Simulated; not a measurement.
System: SiC.

Calculation: relaxed lattice of one prototype by several density functionals, zero stress, symmetry kept, spin-unpolarised plane waves.

- prototype: 4H polytype
- atoms in cell: 8
- periodic directions: 3

Describe the result: the volume per atom by functional. The cases: LDA; PBE; PBEsol; r2SCAN.

The least value, 10.138 Å³, is that of LDA, and the largest, 10.497 Å³, that of PBE.

```tsv
functional	volume per atom (Å³)	lattice constant a (Å)	lattice constant c (Å)
LDA	10.138	3.058	10.012
PBE	10.497	3.094	10.129
PBEsol	10.334	3.078	10.076
r2SCAN	10.332	3.078	10.077
```

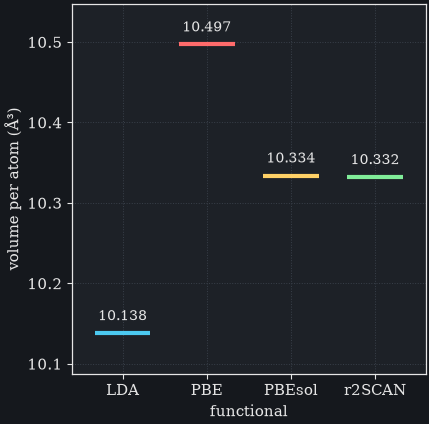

Timing: 4 timed runs behind this (inputs of 8 atoms) needed 8.8 to 26 s of wall time each, on 4 threads of Intel Xeon Platinum 8375C (Ice Lake). The hosts were shared with other jobs. The program was a development build.
